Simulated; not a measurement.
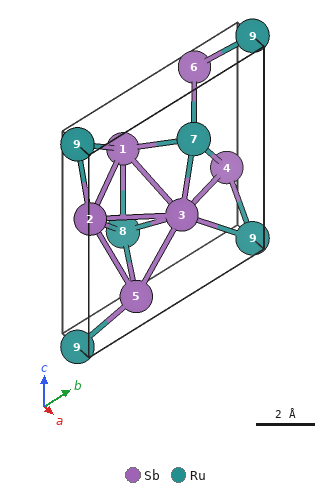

Figure 1. The structure as given in the input (ball-and-stick view of the cell of the calculation, seen slightly off an axis; atoms are numbered from 1 in the order of the input). Near neighbours in the crystal (not all of them lie inside the picture): Sb has 5 Ru at 2.93 to 3.17 Å and 6 Sb at 3.20 to 3.37 Å; Sb has 4 Ru at 2.69 to 2.87 Å and 8 Sb at 3.20 to 3.37 Å; Ru has 9 Sb at 2.69 to 3.17 Å.

# Run report: Sb2Ru, geometry relaxation (part 1 of 3)

System: Sb2Ru (9 atoms in the cell).
Method: DFT, PBEsol, plane waves, PAW, no spin polarisation.

The structure was built on a prototype by a generator. Figures and captions count atoms from 1; the log counts them from 0 in places.

## Log
```
Engine: dft, x86_64-unknown-linux-gnu
Pseudopotentials: kind: paw
Pseudopotential: Sb, paw, valence charge 15, recommended cutoff 420 eV (normal), Sb.paw
Pseudopotential: Ru, paw, valence charge 16, recommended cutoff 420 eV (normal), Ru.paw
Functional definition: PBEsol
  exchange = pbesol_x
  correlation = pbesol_c
Crystal: 9 atoms, lattice volume = 193.579 Å³
Basis set: ecut = 420 eV, 3719 PW (Γ), exchange–correlation on 60×100×100 points (8 copies of the dense FFT grid, shifted against one another)
Bands: 83, of which v1, the nominal top of the filled ones, is band 69 counted from 1 (68 counted from 0)
Symmetry: 1 space group operations
Space group: P1 (ITA 1), of the structure as read, at distance tolerance 5.8e-5 Å
k-points: 52 of 96 (time reversal used)
Non-local potential: Sb, projectors of the file, l = 0: 2, l = 1: 2, l = 2: 2, l = 3: 2
Non-local potential: Ru, projectors of the file, l = 0: 3, l = 1: 2, l = 2: 2, l = 3: 1
PAW form: soft (Blöchl's): semilocal exchange-correlation on the pseudo side does not see the compensation charge
PAW frozen core: Sb, regenerated for the run's functional, and the local potential with it (the file was generated under x = pbe(κ = 0.804, μ = 0.2195149727645171), c = pbe(β = 0.06672455060314922))
PAW frozen core: Ru, regenerated for the run's functional, and the local potential with it (the file was generated under x = pbe(κ = 0.804, μ = 0.2195149727645171), c = pbe(β = 0.06672455060314922))
PAW one-centre angular grid: Sb, 590 points (default); XC on 64 Gauss nodes
PAW one-centre angular grid: Ru, 590 points (default); XC on 64 Gauss nodes
Initial density: superposition of atomic densities (neutral atoms: chi_scale 0, normalization atom), corrected by the library's trained network
Initial wavefunctions: pseudopotential atomic-orbital guess
Functional: x = pbesol(κ = 0.804, μ = 0.12345679012345678), c = pbesol(β = 0.046)
SCF iter   1: F=—  HF=-55896.720538 eV  |F-HF|=—  |Δ(HF+E_count)|=         —  Δρ=7.86e-3  dr2=1.67e-1  ethr=1.77e-3  ⟨swp⟩=6.1  Hψ=15847  notcnv=0  defer=23
preconditioner: auto → Kerker (q_TF=auto, 2.579 Å⁻¹)  [metal: Δε(μ)=0.001 eV  Ē_g=6.728 eV  σ=0.030 eV  W_gap=0.01  n_scr=56 (ndim 8)  ℏωp=19.6 eV  f_vac=0.000  D(μ)=9.74/eV (n_scr^D=70)]
SCF iter   2: F=—  HF=-55896.707913 eV  |F-HF|=—  |Δ(HF+E_count)|=   1.26e-2  Δρ=3.94e-3  dr2=4.73e-2  ethr=1.21e-4  ⟨swp⟩=2.0  Hψ=5688  notcnv=0  defer=174
SCF iter   3: F=—  HF=-55896.703154 eV  |F-HF|=—  |Δ(HF+E_count)|=   4.76e-3  Δρ=5.66e-4  dr2=1.03e-3  ethr=3.43e-5  ⟨swp⟩=2.0  Hψ=5120  notcnv=0  defer=194
SCF iter   4: F=—  HF=-55896.702950 eV  |F-HF|=—  |Δ(HF+E_count)|=   2.04e-4  Δρ=1.40e-4  dr2=6.80e-5  ethr=7.48e-7  ⟨swp⟩=2.1  Hψ=7560  notcnv=0  defer=194
SCF iter   5: F=—  HF=-55896.702864 eV  |F-HF|=—  |Δ(HF+E_count)|=   8.64e-5  Δρ=4.75e-5  dr2=6.02e-6  ethr=4.93e-8  ⟨swp⟩=2.2  Hψ=7400  notcnv=0  defer=194
SCF iter   6: F=—  HF=-55896.702863 eV  |F-HF|=—  |Δ(HF+E_count)|=   9.15e-7  Δρ=1.35e-5  dr2=6.00e-7  ethr=4.36e-9  ⟨swp⟩=2.1  Hψ=6018  notcnv=0  defer=194
SCF iter   7: F=-55896.702863 eV  HF=-55896.702863 eV  |F-HF|=2.90e-8  |Δ(HF+E_count)|=   8.98e-8  Δρ=3.44e-6  dr2=4.58e-8  ethr=7.25e-11  ⟨swp⟩=8.3  Hψ=25498  notcnv=0
SCF 1 converged in 7 iterations: F = -55896.702863 eV  dr2 = 4.58e-8
  greatest PAW one-centre occupation: 0.999 electrons in one spin orbital (limit 2), on the Ru atom at site 6 (counted from 0), in its partial waves of l = 0
relax step   1: F+E_penalty+E_count = -55896.70286296 eV  Δ(F+E_penalty+E_count) = +0.000e0 eV  max|allowed force component| = 5.476e-1 eV/Å  Δτ_max = 0.0000 Å  P = -7.167 GPa  Ω = 193.579 Å³  (7 SCF iters, dr2 threshold 1.00e-7 eV, accepted)
Crystal: 9 atoms, lattice volume = 175.748 Å³
Basis set: ecut = 420 eV, 3427 PW (Γ), exchange–correlation on 60×100×100 points (8 copies of the dense FFT grid, shifted against one another)
Initial density: handed on by an earlier stage of this run
Initial wavefunctions: those handed on with the density
iter 1 solved again at ethr=4.15e-5 eV; its pass at ethr=3.10e-3 eV (dr2=5.72e-2 eV) is discarded
SCF iter   1: F=—  HF=-55897.094867 eV  |F-HF|=—  |Δ(HF+E_count)|=         —  Δρ=6.35e-3  dr2=5.93e-2  ethr=4.15e-5  ⟨swp⟩=3.2  Hψ=20673  notcnv=0
preconditioner: auto → Kerker (q_TF=auto, 2.621 Å⁻¹)  [metal: Δε(μ)=0.011 eV  Ē_g=20.368 eV  σ=0.030 eV  W_gap=0.09  n_scr=56 (ndim 8)  ℏωp=29.9 eV  f_vac=0.000  D(μ)=8.24/eV (n_scr^D=68)]
SCF iter   2: F=—  HF=-55897.089499 eV  |F-HF|=—  |Δ(HF+E_count)|=   5.37e-3  Δρ=3.59e-3  dr2=2.10e-2  ethr=4.15e-5  ⟨swp⟩=1.2  Hψ=4338  notcnv=0
SCF iter   3: F=—  HF=-55897.086161 eV  |F-HF|=—  |Δ(HF+E_count)|=   3.34e-3  Δρ=6.08e-4  dr2=1.12e-3  ethr=1.52e-5  ⟨swp⟩=2.2  Hψ=5266  notcnv=0
SCF iter   4: F=—  HF=-55897.085971 eV  |F-HF|=—  |Δ(HF+E_count)|=   1.90e-4  Δρ=1.50e-4  dr2=4.36e-5  ethr=8.15e-7  ⟨swp⟩=2.1  Hψ=5424  notcnv=0
SCF iter   5: F=—  HF=-55897.085896 eV  |F-HF|=—  |Δ(HF+E_count)|=   7.52e-5  Δρ=4.76e-5  dr2=5.82e-6  ethr=3.16e-8  ⟨swp⟩=2.9  Hψ=8038  notcnv=0
SCF iter   6: F=-55897.085895 eV  HF=-55897.085895 eV  |F-HF|=3.24e-7  |Δ(HF+E_count)|=   1.05e-6  Δρ=1.35e-5  dr2=5.08e-7  ethr=6.52e-10  ⟨swp⟩=9.4  Hψ=29950  notcnv=0
SCF 2 converged in 6 iterations: F = -55897.085895 eV  dr2 = 5.08e-7
[... from here on the iterations of each SCF are left out, up to the last one ...]
relax step   2: F+E_penalty+E_count = -55897.08589482 eV  Δ(F+E_penalty+E_count) = -3.830e-1 eV  max|allowed force component| = 5.189e-1 eV/Å  Δτ_max = 0.0749 Å  P = +4.225 GPa  Ω = 175.748 Å³  energy of the carried Pulay correction = +5.674e-3 eV  (6 SCF iters, dr2 threshold 9.00e-7 eV, accepted)
Crystal: 9 atoms, lattice volume = 179.001 Å³
Basis set: ecut = 420 eV, 3467 PW (Γ), exchange–correlation on 60×100×100 points (8 copies of the dense FFT grid, shifted against one another)
preconditioner: auto → Kerker (q_TF=auto, 2.613 Å⁻¹)  [metal: Δε(μ)=0.009 eV  Ē_g=20.317 eV  σ=0.030 eV  W_gap=0.08  n_scr=56 (ndim 8)  ℏωp=29.6 eV  f_vac=0.000  D(μ)=8.87/eV (n_scr^D=68)]
SCF 3 converged in 6 iterations: F = -55897.292868 eV  dr2 = 7.13e-7
relax step   3: F+E_penalty+E_count = -55897.29286821 eV  Δ(F+E_penalty+E_count) = -2.070e-1 eV  max|allowed force component| = 6.291e-1 eV/Å  Δτ_max = 0.1176 Å  P = +0.847 GPa  Ω = 179.001 Å³  energy of the carried Pulay correction = +4.598e-3 eV  (6 SCF iters, dr2 threshold 9.00e-7 eV, accepted)
Crystal: 9 atoms, lattice volume = 181.009 Å³
Basis set: ecut = 420 eV, 3529 PW (Γ), exchange–correlation on 60×100×100 points (8 copies of the dense FFT grid, shifted against one another)
preconditioner: auto → Kerker (q_TF=auto, 2.608 Å⁻¹)  [metal: Δε(μ)=0.018 eV  Ē_g=20.254 eV  σ=0.030 eV  W_gap=0.15  n_scr=56 (ndim 8)  ℏωp=29.5 eV  f_vac=0.000  D(μ)=6.94/eV (n_scr^D=68)]
SCF 4 converged in 7 iterations: F = -55897.592794 eV  dr2 = 1.79e-7
relax step   4: F+E_penalty+E_count = -55897.59279371 eV  Δ(F+E_penalty+E_count) = -2.999e-1 eV  max|allowed force component| = 7.015e-1 eV/Å  Δτ_max = 0.2000 Å  P = -1.135 GPa  Ω = 181.009 Å³  energy of the carried Pulay correction = +3.944e-3 eV  (7 SCF iters, dr2 threshold 9.00e-7 eV, accepted)
Crystal: 9 atoms, lattice volume = 180.175 Å³
Basis set: ecut = 420 eV, 3501 PW (Γ), exchange–correlation on 60×100×100 points (8 copies of the dense FFT grid, shifted against one another)
preconditioner: auto → Kerker (q_TF=auto, 2.610 Å⁻¹)  [metal: Δε(μ)=0.004 eV  Ē_g=20.288 eV  σ=0.030 eV  W_gap=0.04  n_scr=56 (ndim 8)  ℏωp=29.5 eV  f_vac=0.000  D(μ)=5.94/eV (n_scr^D=44)]
SCF 5 converged in 7 iterations: F = -55897.750595 eV  dr2 = 1.67e-7
relax step   5: F+E_penalty+E_count = -55897.75059500 eV  Δ(F+E_penalty+E_count) = -1.578e-1 eV  max|allowed force component| = 4.580e-1 eV/Å  Δτ_max = 0.1954 Å  P = -0.043 GPa  Ω = 180.175 Å³  energy of the carried Pulay correction = +4.215e-3 eV  (7 SCF iters, dr2 threshold 9.00e-7 eV, accepted)
Crystal: 9 atoms, lattice volume = 180.128 Å³
Basis set: ecut = 420 eV, 3499 PW (Γ), exchange–correlation on 60×100×100 points (8 copies of the dense FFT grid, shifted against one another)
preconditioner: auto → Kerker (q_TF=auto, 2.610 Å⁻¹)  [metal: Δε(μ)=0.004 eV  Ē_g=20.321 eV  σ=0.030 eV  W_gap=0.04  n_scr=56 (ndim 8)  ℏωp=29.5 eV  f_vac=0.000  D(μ)=4.78/eV (n_scr^D=32)]
SCF 6 converged in 7 iterations: F = -55898.023480 eV  dr2 = 2.47e-7
relax step   6: F+E_penalty+E_count = -55898.02347969 eV  Δ(F+E_penalty+E_count) = -2.729e-1 eV  max|allowed force component| = 3.187e-1 eV/Å  Δτ_max = 0.2000 Å  P = +0.658 GPa  Ω = 180.128 Å³  energy of the carried Pulay correction = +4.230e-3 eV  (7 SCF iters, dr2 threshold 9.00e-7 eV, accepted)
Crystal: 9 atoms, lattice volume = 182.022 Å³
Basis set: ecut = 420 eV, 3547 PW (Γ), exchange–correlation on 60×100×100 points (8 copies of the dense FFT grid, shifted against one another)
preconditioner: auto → Kerker (q_TF=auto, 2.605 Å⁻¹)  [metal: Δε(μ)=0.024 eV  Ē_g=20.302 eV  σ=0.030 eV  W_gap=0.20  n_scr=56 (ndim 8)  ℏωp=29.4 eV  f_vac=0.000  D(μ)=4.31/eV (n_scr^D=32)]
SCF 7 converged in 7 iterations: F = -55898.194460 eV  dr2 = 1.19e-7
relax step   7: F+E_penalty+E_count = -55898.19446038 eV  Δ(F+E_penalty+E_count) = -1.710e-1 eV  max|allowed force component| = 1.526e-1 eV/Å  Δτ_max = 0.1637 Å  P = -0.128 GPa  Ω = 182.022 Å³  energy of the carried Pulay correction = +3.616e-3 eV  (7 SCF iters, dr2 threshold 9.00e-7 eV, accepted)
Crystal: 9 atoms, lattice volume = 181.605 Å³
Basis set: ecut = 420 eV, 3523 PW (Γ), exchange–correlation on 60×100×100 points (8 copies of the dense FFT grid, shifted against one another)
preconditioner: auto → Kerker (q_TF=auto, 2.606 Å⁻¹)  [metal: Δε(μ)=0.039 eV  Ē_g=20.305 eV  σ=0.030 eV  W_gap=0.30  n_scr=56 (ndim 8)  ℏωp=29.4 eV  f_vac=0.000  D(μ)=4.55/eV (n_scr^D=32)]
SCF 8 converged in 6 iterations: F = -55898.198893 eV  dr2 = 1.16e-7
relax step   8: F+E_penalty+E_count = -55898.19889321 eV  Δ(F+E_penalty+E_count) = -4.433e-3 eV  max|allowed force component| = 6.896e-2 eV/Å  Δτ_max = 0.0385 Å  P = +0.173 GPa  Ω = 181.605 Å³  energy of the carried Pulay correction = +3.751e-3 eV  (6 SCF iters, dr2 threshold 9.00e-7 eV, accepted)
Crystal: 9 atoms, lattice volume = 181.854 Å³
Basis set: ecut = 420 eV, 3535 PW (Γ), exchange–correlation on 60×100×100 points (8 copies of the dense FFT grid, shifted against one another)
preconditioner: auto → Kerker (q_TF=auto, 2.606 Å⁻¹)  [metal: Δε(μ)=0.033 eV  Ē_g=20.298 eV  σ=0.030 eV  W_gap=0.26  n_scr=56 (ndim 8)  ℏωp=29.4 eV  f_vac=0.000  D(μ)=4.46/eV (n_scr^D=32)]
SCF 9 converged in 6 iterations: F = -55898.200620 eV  dr2 = 9.75e-9
relax step   9: F+E_penalty+E_count = -55898.20061958 eV  Δ(F+E_penalty+E_count) = -1.726e-3 eV  max|allowed force component| = 5.939e-3 eV/Å  Δτ_max = 0.0135 Å  P = +0.015 GPa  Ω = 181.854 Å³  energy of the carried Pulay correction = +3.670e-3 eV  (6 SCF iters, dr2 threshold 2.97e-7 eV, accepted)
Basis set: ecut = 420 eV, 3535 PW (Γ), exchange–correlation on 60×96×96 points (8 copies of the dense FFT grid, shifted against one another)
Initial wavefunctions: pseudopotential atomic-orbital guess (no wavefunctions were taken with the density)
preconditioner: auto → Kerker (q_TF=auto, 2.606 Å⁻¹)  [metal: Δε(μ)=0.033 eV  Ē_g=20.299 eV  σ=0.030 eV  W_gap=0.26  n_scr=56 (ndim 8)  ℏωp=29.4 eV  f_vac=0.000  D(μ)=4.46/eV (n_scr^D=32)]
SCF 10 converged in 6 iterations: F = -55898.196397 eV  dr2 = 4.16e-12
relax step  10: F+E_penalty+E_count = -55898.19639696 eV  Δ(F+E_penalty+E_count) = +4.223e-3 eV  max|allowed force component| = 5.978e-3 eV/Å  Δτ_max = 0.0000 Å  P = +0.029 GPa  Ω = 181.854 Å³  stress off target by 5.22e-2 GPa  SCF on the basis re-selected at this cell (its energy is not comparable with the rows above)  (6 SCF iters)
basis re-selected at this cell: Δ(F+E_penalty+E_count) = +4.223e-3 eV, ΔP = +0.014 GPa vs the last step (what re-selecting the basis moved, of the pressure what is left beyond the Pulay correction that the steps carried, after the strain that the cell walked since its last selection, with what the two solves' SCF thresholds leave and, on support functions, any second-order correction that the steps lacked; it is no measure of the basis error at this ecutwfc). The dense FFT grid was sized anew with the basis: this SCF ran on 30×48×48 points, the steps before it on 30×50×50, so part of this shift can come from that change (see relax.cell in the input reference). This SCF's stress stands 5.22e-2 GPa from its target on what of the cell is left free (relax.cell.stress_tol is 5.00e-2 GPa) and its largest allowed force component is 5.98e-3 eV/Å (relax.f_tol is 1.00e-2 eV/Å): not within both, so this SCF does not close the relaxation
Crystal: 9 atoms, lattice volume = 181.915 Å³
preconditioner: auto → Kerker (q_TF=auto, 2.606 Å⁻¹)  [metal: Δε(μ)=0.033 eV  Ē_g=20.297 eV  σ=0.030 eV  W_gap=0.26  n_scr=56 (ndim 8)  ℏωp=29.4 eV  f_vac=0.000  D(μ)=4.46/eV (n_scr^D=32)]
SCF 11 converged in 6 iterations: F = -55898.196387 eV  dr2 = 1.37e-10
relax step  11: F+E_penalty+E_count = -55898.19638722 eV  Δ(F+E_penalty+E_count) = +9.737e-6 eV  max|allowed force component| = 2.329e-3 eV/Å  Δτ_max = 0.0009 Å  P = -0.014 GPa  Ω = 181.915 Å³  energy of the carried Pulay correction = -2.161e-5 eV  (6 SCF iters, dr2 threshold 6.81e-9 eV, accepted)
iter 1 solved again at ethr=6.32e-8 eV; its pass at ethr=3.10e-3 eV (dr2=8.73e-5 eV) is discarded
SCF iter   1: F=—  HF=-55898.196403 eV  |F-HF|=—  |Δ(HF+E_count)|=         —  Δρ=5.90e-7  dr2=4.46e-10  ethr=6.32e-8  ⟨swp⟩=3.4  Hψ=29239  notcnv=0
eigensolver tolerance schedule: the retry pair's looser diagonalisation over-reported the residual by 195603.70 of it (diagonalisation noise at an unbounded share of the residual, at the tolerance the schedule requests for it); recorded, not acted on — ethr = c·dr2/N_el stays at c = 1.0e-1
SCF iter   2: F=—  HF=-55898.196398 eV  |F-HF|=—  |Δ(HF+E_count)|=   4.91e-6  Δρ=3.26e-7  dr2=1.60e-10  ethr=1.00e-12  ⟨swp⟩=4.0  Hψ=10394  notcnv=0
iter 3 did not close the SCF: its close was put off for the readings that it lacked (scf_convergence_deferred on its scf_iter line)
SCF iter   3: F=-55898.196398 eV  HF=-55898.196398 eV  |F-HF|=4.37e-11  |Δ(HF+E_count)|=  2.18e-11  Δρ=1.88e-7  dr2=7.67e-11  ethr=1.00e-12  ⟨swp⟩=1.0  Hψ=4316  notcnv=0
iter 4 did not close the SCF: its close was put off for the readings that it lacked (scf_convergence_deferred on its scf_iter line)
SCF iter   4: F=-55898.196398 eV  HF=-55898.196398 eV  |F-HF|=0.00e0  |Δ(HF+E_count)|=  7.28e-12  Δρ=3.50e-8  dr2=5.53e-12  ethr=1.00e-12  ⟨swp⟩=1.0  Hψ=4316  notcnv=0
iter 5 did not close the SCF: its close was put off for the readings that it lacked (scf_convergence_deferred on its scf_iter line)
SCF iter   5: F=-55898.196398 eV  HF=-55898.196398 eV  |F-HF|=1.46e-11  |Δ(HF+E_count)|=  1.46e-11  Δρ=1.40e-8  dr2=5.37e-13  ethr=1.00e-12  ⟨swp⟩=1.0  Hψ=4316  notcnv=0
iter 6 did not close the SCF: its close was put off for the readings that it lacked (scf_convergence_deferred on its scf_iter line)
SCF iter   6: F=-55898.196398 eV  HF=-55898.196398 eV  |F-HF|=0.00e0  |Δ(HF+E_count)|=  7.28e-12  Δρ=7.47e-9  dr2=1.48e-13  ethr=1.00e-12  ⟨swp⟩=1.0  Hψ=4316  notcnv=0
SCF iter   7: F=-55898.196398 eV  HF=-55898.196398 eV  |F-HF|=7.28e-12  |Δ(HF+E_count)|=  1.46e-11  Δρ=3.35e-9  dr2=3.07e-14  ethr=1.00e-12  ⟨swp⟩=3.1  Hψ=13537  notcnv=0
SCF 12 converged in 7 iterations: F = -55898.196398 eV  dr2 = 3.07e-14
relax step  12: F+E_penalty+E_count = -55898.19639794 eV  Δ(F+E_penalty+E_count) = -1.072e-5 eV  max|allowed force component| = 2.331e-3 eV/Å  Δτ_max = 0.0000 Å  P = -0.014 GPa  Ω = 181.915 Å³  stress off target by 2.60e-2 GPa  SCF on the basis re-selected at this cell (its energy is not comparable with the rows above)  (7 SCF iters)
```

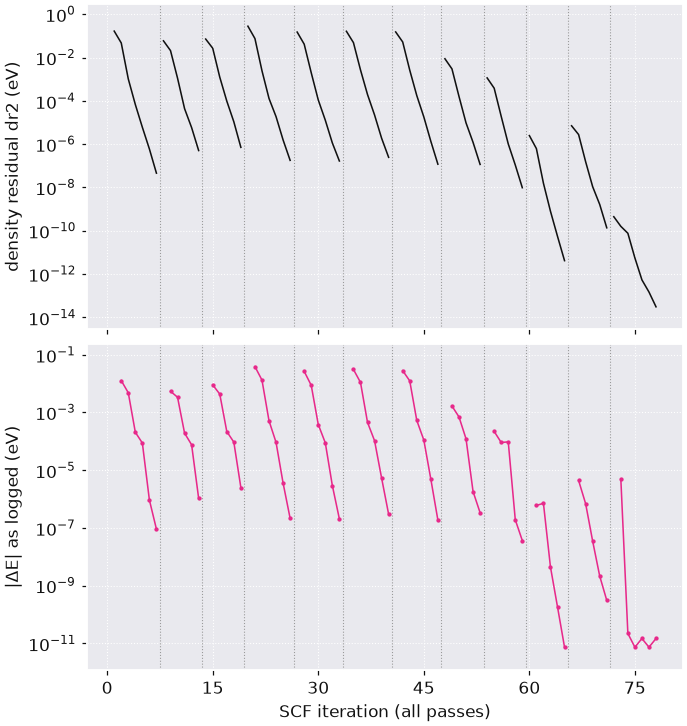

Figure 2. Convergence of the self-consistent field: density residual dr2 and size of the energy change against the SCF iteration. The dotted lines part the SCF passes of the relaxation: geometry steps, rejected trials and re-solves on a re-selected basis. The 12 passes take 6 to 7 iterations each, 78 in all.

The PBEsol relaxation behind this (9 atoms in its input) needed 4.1 min of wall time on 4 threads of Intel Xeon Platinum 8259CL (Skylake/Cascade Lake), with a peak memory of 1.1 GiB. The command was `dft run input.yaml --threads 4 --pin off --max-ram 4608MiB --backend cpu --events-out ev --progress --plain --runs-dir out`. The host was shared, so the time is rough. The program was a development build.
